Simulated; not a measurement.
# Si: molecular dynamics (part 3 of 3)

The same run, continued: Si (16 atoms in the cell); DFT PBEsol, scalar-relativistic, plane waves, PAW, no spin polarisation; cutoff 420 eV, 2×2×2 k-mesh, Fermi–Dirac smearing of 0.3 eV. The structure was built on a prototype by a generator; it need not be a known phase. It belongs to a series of runs on one base structure; here: dynamics from the last frame of the run before.

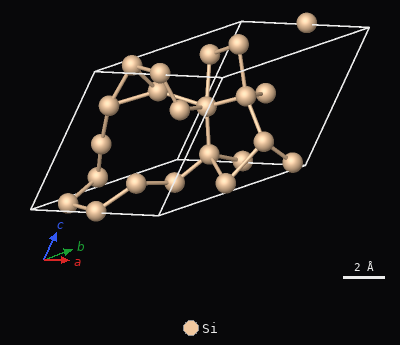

*The geometry at step 82 of the log (ball-and-stick view of the cell of the calculation, seen at an oblique angle).*

### Trajectory as extended XYZ, continued
```
16
Lattice="0.0000 5.6890 5.6890 5.6890 0.0000 5.6890 5.6890 5.6890 0.0000" Properties=species:S:1:pos:R:3:forces:R:3 step=45 time_fs=67.5 energy=-9933.49494 temperature=1711.9
Si    0.1029   -0.2981   -0.7282   -1.4507   1.1958   1.1573
Si    1.0367    0.8477    1.5615   -0.4069   0.6067  -0.5309
Si    3.7303    2.3113    1.4752   -0.7496   0.3469  -0.3123
Si    4.5068    4.5132    1.3115    0.5728   0.7682   0.2505
Si    3.1901    0.0633    2.1243   -0.9733   0.6260   1.0368
Si    3.1901    0.6559    4.5014    0.2851  -0.5185   0.3662
Si    5.4312    1.7251    2.9314    0.1035  -0.0486   1.0777
Si    6.2507    4.9595    3.2162   -0.4723  -0.7025   0.0750
Si    0.1554    2.9397    3.4005   -1.8979  -1.5335  -0.7431
Si    1.8148    4.2725    3.9368    1.7427   0.2198   0.4385
Si    3.1144    5.8785    2.8061    0.0901   0.9169  -0.0778
Si    4.2748    7.2369    4.9983    1.3353  -0.6996  -1.6961
Si    2.7925    2.7855    5.5647    1.7483   1.2388  -0.7399
Si    4.7017    4.2021    7.3742    1.0791  -1.0981  -1.4611
Si    6.2723    5.5419    5.6017   -0.5817   0.6940   0.3386
Si    7.0734    7.6417    7.0307   -0.4245  -2.0124   0.8204
16
Lattice="0.0000 5.6890 5.6890 5.6890 0.0000 5.6890 5.6890 5.6890 0.0000" Properties=species:S:1:pos:R:3:forces:R:3 step=54 time_fs=81.0 energy=-9933.78177 temperature=2000.8
Si    0.0666   -0.3027   -0.7593   -1.4998   1.5481   1.0156
Si    0.9233    0.9264    1.5253    0.0165   0.5002  -0.0915
Si    3.7971    2.2941    1.5984   -0.7391   0.6316  -1.4286
Si    4.5103    4.6651    1.2616    1.1160  -0.7379  -0.4333
Si    3.1296    0.0433    2.2757   -0.6374  -0.0257   0.0781
Si    3.1512    0.6740    4.5641    0.1551  -0.3919   0.7729
Si    5.3509    1.6679    3.0836    1.3635  -0.2712   0.6587
Si    6.3463    5.0500    3.2858   -0.1167  -0.7059  -0.7949
Si    0.1570    2.9758    3.2204   -0.8466  -1.7617   0.0148
Si    1.7933    4.3266    3.9725    1.5389  -1.1144   0.7634
Si    3.0380    5.6792    2.6161   -0.4823   2.2436   0.3688
Si    4.4904    7.2114    4.9497    0.6249  -0.1438  -0.8142
Si    2.9154    2.8046    5.6863    1.8015   1.7864  -1.2931
Si    4.8241    4.2411    7.2844   -0.5239   0.0473  -1.5528
Si    6.3190    5.5579    5.5607   -0.3231   0.7703   1.0070
Si    7.1707    7.5464    7.0309   -1.4475  -2.3750   1.7291
16
Lattice="0.0000 5.6890 5.6890 5.6890 0.0000 5.6890 5.6890 5.6890 0.0000" Properties=species:S:1:pos:R:3:forces:R:3 step=64 time_fs=96.0 energy=-9934.32524 temperature=1798.5
Si   -0.0661   -0.1589   -0.7541    0.0215   0.6476   0.4789
Si    0.7781    1.0513    1.5416    0.2323   0.1673   0.0341
Si    3.7921    2.3978    1.6999   -0.1515   0.2745  -1.0125
Si    4.5340    4.8031    1.2562    1.4837  -1.0255  -0.3326
Si    3.0754    0.1424    2.4482   -0.2383  -0.7734  -2.1337
Si    3.0873    0.6649    4.5901    0.0954   0.5182   2.3487
Si    5.3013    1.5789    3.2460    0.9501   0.1844  -0.2250
Si    6.4322    5.0932    3.3281    0.0936  -0.6053  -1.2555
Si    0.0797    2.9612    3.0059    0.7655  -1.0731   0.9778
Si    1.8144    4.3152    4.0658    0.0861  -0.7656   0.0256
Si    2.8892    5.6811    2.4054   -1.1671   0.9301   1.3649
Si    4.7809    7.1339    4.8642   -0.9350   1.1925  -0.5508
Si    3.1080    2.9138    5.7737   -0.1832   0.1373  -0.3851
Si    4.9101    4.3039    7.0833   -1.8071   0.3059  -0.6072
Si    6.2874    5.5727    5.5744    0.8943   0.0519   1.0730
Si    7.1539    7.3208    7.1306   -0.1404  -0.1669   0.1995
16
Lattice="0.0000 5.6890 5.6890 5.6890 0.0000 5.6890 5.6890 5.6890 0.0000" Properties=species:S:1:pos:R:3:forces:R:3 step=73 time_fs=109.5 energy=-9933.90089 temperature=1032.5
Si   -0.1292   -0.0319   -0.7124    0.8084  -0.1627   0.5761
Si    0.6669    1.1145    1.5508    0.6047  -0.7837  -0.6869
Si    3.7159    2.4863    1.7442    0.2028   0.0142  -0.2259
Si    4.6120    4.8416    1.2711   -0.0194  -0.3431   0.9604
Si    2.9773    0.2413    2.4860   -0.1298  -0.5888  -1.7456
Si    3.0700    0.6796    4.7068    0.1065   0.5215   1.5794
Si    5.2856    1.5271    3.3140    0.3533   0.9867  -1.2406
Si    6.4404    5.0832    3.3020   -0.2071  -0.4061  -0.5553
Si    0.0868    2.8547    2.9038    0.3326   1.1185   0.6294
Si    1.7857    4.2923    4.0764   -0.1974  -0.4628  -0.0696
Si    2.7217    5.7681    2.3784    2.2065  -2.6200   1.9055
Si    4.9598    7.1387    4.7179   -1.2506   0.9240  -0.5419
Si    3.1903    2.9818    5.8381   -1.1533  -0.4831  -0.7876
Si    4.8440    4.3559    6.9276   -1.2952  -0.4342   1.2190
Si    6.3126    5.6100    5.6764    1.3777  -0.2101  -0.0450
Si    7.1515    7.2115    7.2333   -1.7397   2.9296  -0.9715
16
Lattice="0.0000 5.6890 5.6890 5.6890 0.0000 5.6890 5.6890 5.6890 0.0000" Properties=species:S:1:pos:R:3:forces:R:3 step=82 time_fs=123.0 energy=-9934.29272 temperature=935.4
Si   -0.1583    0.0551   -0.6321    0.8464  -0.2731   0.2074
Si    0.6346    1.1242    1.5292    0.8952  -1.4723  -1.1574
Si    3.6449    2.5651    1.8306    0.2218   0.2443   0.1822
Si    4.6982    4.8359    1.3453   -0.6524  -0.2955   1.2698
Si    2.9230    0.3335    2.4082   -0.1179  -0.6655  -0.2556
Si    3.0484    0.7438    4.8696    0.2313   0.1018  -0.0700
Si    5.2855    1.5122    3.2812    0.0239   0.9621  -1.0642
Si    6.4281    5.0021    3.2801   -0.1768  -0.0207  -0.3429
Si    0.1383    2.7730    2.8861    0.0510   2.9412  -0.0808
Si    1.7422    4.2209    4.1118   -0.2089  -0.1965   0.0443
Si    2.6698    5.7361    2.4917    1.6927  -1.3892   0.7654
Si    5.0105    7.1760    4.5490   -0.9150  -0.9078   0.5116
Si    3.1711    3.0041    5.8851   -1.7942  -0.8307  -1.0799
Si    4.7143    4.3739    6.8600    0.2160   0.2275   1.7116
Si    6.4379    5.6597    5.7539    0.0352  -0.2494  -0.5820
Si    7.0889    7.2946    7.2786   -0.3484   1.8238  -0.0595
16
Lattice="0.0000 5.6890 5.6890 5.6890 0.0000 5.6890 5.6890 5.6890 0.0000" Properties=species:S:1:pos:R:3:forces:R:3 step=91 time_fs=136.5 energy=-9935.02261 temperature=947.6
Si   -0.1593    0.1506   -0.5510    0.3211  -0.4558  -0.4552
Si    0.6425    1.0841    1.4708    0.6478  -0.0929   0.0665
Si    3.6026    2.6195    1.8943    0.0584   0.1187   0.3248
Si    4.7280    4.8061    1.4645   -0.4393  -0.3236   0.6143
Si    2.8281    0.3347    2.3181    0.3007  -0.5313   0.3769
Si    3.0721    0.8309    5.0529    0.4618  -0.6979  -1.0234
Si    5.3010    1.5439    3.1938   -0.2602   0.5173  -0.2073
Si    6.4177    4.9363    3.2678   -0.0121   0.1585  -0.0577
Si    0.1612    2.8583    2.8662   -0.2459   1.2262  -0.4327
Si    1.7043    4.1292    4.1740   -0.0875   0.3939  -0.0829
Si    2.7621    5.6487    2.6240    0.3900   0.4524   0.1497
Si    4.9661    7.1251    4.4709   -0.5122  -0.9652   0.0256
Si    3.0672    2.9933    5.9036   -1.0932   0.1723  -0.2892
Si    4.6366    4.4012    6.9316    0.3635   0.3571   0.9974
Si    6.5514    5.6888    5.7647   -0.8398  -0.3110  -0.3516
Si    7.0349    7.4275    7.2926    0.9467  -0.0188   0.3447
16
Lattice="0.0000 5.6890 5.6890 5.6890 0.0000 5.6890 5.6890 5.6890 0.0000" Properties=species:S:1:pos:R:3:forces:R:3 step=100 time_fs=150.0 energy=-9934.88504 temperature=648.1
Si   -0.0972    0.1880   -0.5014   -0.4926  -0.7602  -1.5650
Si    0.6705    1.0204    1.4190    0.6446   1.2453   1.4086
Si    3.5853    2.6651    1.9480   -0.3441  -0.1896   0.2448
Si    4.7387    4.8038    1.5872    0.0234  -0.4642  -0.4326
Si    2.7748    0.2461    2.2537    0.4850   0.0696   0.7673
Si    3.1208    0.8636    5.1709    0.4859  -1.5462  -1.2617
Si    5.3047    1.5967    3.1166   -0.2236  -0.0371   0.5817
Si    6.4149    4.8780    3.2586    0.3466   0.2146   0.4368
Si    0.1517    2.9691    2.8142   -0.3348  -0.6843  -0.1114
Si    1.6415    4.0969    4.2139    0.0778   0.8777  -0.2603
Si    2.8882    5.5960    2.7277   -0.4437   1.1845   0.6284
Si    4.9129    7.0401    4.4016   -0.1756  -0.6028  -0.6042
Si    2.9198    2.9716    5.9028    0.1651   1.5573   0.5444
Si    4.6057    4.4715    7.0870   -0.2122   0.0056  -0.3553
Si    6.5643    5.7021    5.7772   -0.9880  -0.1098  -0.2615
Si    7.0394    7.5112    7.3086    0.9862  -0.7606   0.2401
16
Lattice="0.0000 5.6890 5.6890 5.6890 0.0000 5.6890 5.6890 5.6890 0.0000" Properties=species:S:1:pos:R:3:forces:R:3 step=109 time_fs=163.5 energy=-9934.92283 temperature=544.6
Si   -0.0635    0.1609   -0.5500   -0.2267  -0.4262  -0.9736
Si    0.6975    1.0209    1.4287    0.3992   1.0443   0.9015
Si    3.5518    2.6879    2.0042   -0.5410  -0.1589   0.1374
Si    4.7748    4.8165    1.6607   -0.1812  -0.5599  -0.9406
Si    2.7613    0.1534    2.2458    0.1428   0.5441   1.0535
Si    3.2156    0.7742    5.2364   -0.1249  -0.3980  -0.7978
Si    5.2931    1.6393    3.0900    0.1336  -0.2728   0.6373
Si    6.4115    4.8184    3.2941    0.6883   0.2323   0.6420
Si    0.1205    3.0259    2.7652    0.3170  -1.5836   0.8511
Si    1.6289    4.1129    4.2465   -0.2361   0.8937  -0.8380
Si    2.9631    5.6355    2.8104   -0.5663   1.2983   0.8089
Si    4.8555    6.9690    4.3386   -0.0565  -0.3082  -0.8708
Si    2.8043    3.0122    5.9433    1.2059   0.6954   0.2632
Si    4.6122    4.5202    7.2272   -0.4856   0.3673  -1.4543
Si    6.5241    5.7687    5.7601   -0.9231  -0.2413  -0.1824
Si    7.0905    7.5167    7.3233    0.4544  -1.1266   0.7628
```

The run was set up as follows.

### Input
```yaml
crystal:
  lattice:
    - [0.0, 5.688954, 5.688954]
    - [5.688954, 0.0, 5.688954]
    - [5.688954, 5.688954, 0.0]
  atoms:
    - { symbol: Si, position: [-0.03968931, 0.0066773, 0.01764678] }
    - { symbol: Si, position: [0.15084329, 0.15614687, 0.03965265] }
    - { symbol: Si, position: [0.00577383, 0.1224027, 0.41483874] }
    - { symbol: Si, position: [0.15891042, 0.09002872, 0.66415607] }
    - { symbol: Si, position: [-0.07498448, 0.45774955, 0.13401145] }
    - { symbol: Si, position: [0.13875618, 0.69674695, -0.03626215] }
    - { symbol: Si, position: [-0.01661445, 0.56533253, 0.37436498] }
    - { symbol: Si, position: [0.1461878, 0.48818669, 0.613863] }
    - { symbol: Si, position: [0.49343558, 0.00142945, 0.00871686] }
    - { symbol: Si, position: [0.51859157, 0.13177393, 0.21572174] }
    - { symbol: Si, position: [0.57461354, -0.07412385, 0.56455755] }
    - { symbol: Si, position: [0.68247704, 0.15281227, 0.6289281] }
    - { symbol: Si, position: [0.44877037, 0.51329963, 0.04392153] }
    - { symbol: Si, position: [0.57654544, 0.62462455, 0.19550107] }
    - { symbol: Si, position: [0.44084918, 0.50437849, 0.5440713] }
    - { symbol: Si, position: [0.5518158, 0.62363799, 0.66049362] }
basis:
  ecutwfc: 420.0
kpoints:
  mp_grid: { grid: [2, 2, 2] }
hamiltonian:
  xc: pbesol
scf:
  occupations: { method: fermi_dirac, width: 0.3 }
  lower_state_search: "off"
md:
  timestep: 1.5
  n_steps: 109
  ensemble: nvt_langevin
  temperature: 2800.0
  initial_velocities: maxwell_boltzmann
  seed: 355693
  friction: 0.02
  temperature_schedule:
    - { n_steps: 82, end_temperature: 300.0 }
    - { n_steps: 27, end_temperature: 300.0 }
```

Launched with:
```bash
dft run input.yaml --threads 1 --pin off --max-ram 3072MiB --backend cpu --events-out ev --progress --plain --runs-dir out
```

### Summary

```tsv
quantity	value
outcome	finished
mean temperature over the second half	1122 K
trajectory	109 steps, 163.5 fs
ensemble	nvt_langevin
temperature in the input	2800.0 K
time step	1.5 fs
space group of the start (tolerance 0.01 Å)	P1 (1)
electrons treated	64
potential energy (free energy of the electrons) (last step)	−9934.9228 eV
Fermi energy (last step)	4.923 eV
largest force (length of the vector) (last step)	1.826 eV/Å
hardware	1 thread of Arm Neoverse V2, 128 GiB of memory available, shared host
wall time	11 min
peak memory	0.71 GiB
```

### Notes

So short a trajectory is not equilibrated. The logged temperature at the start can lie below the typed one, since it is counted over all degrees of freedom. The thermostat's set value was ramped during the run, so the run isn't at equilibrium.
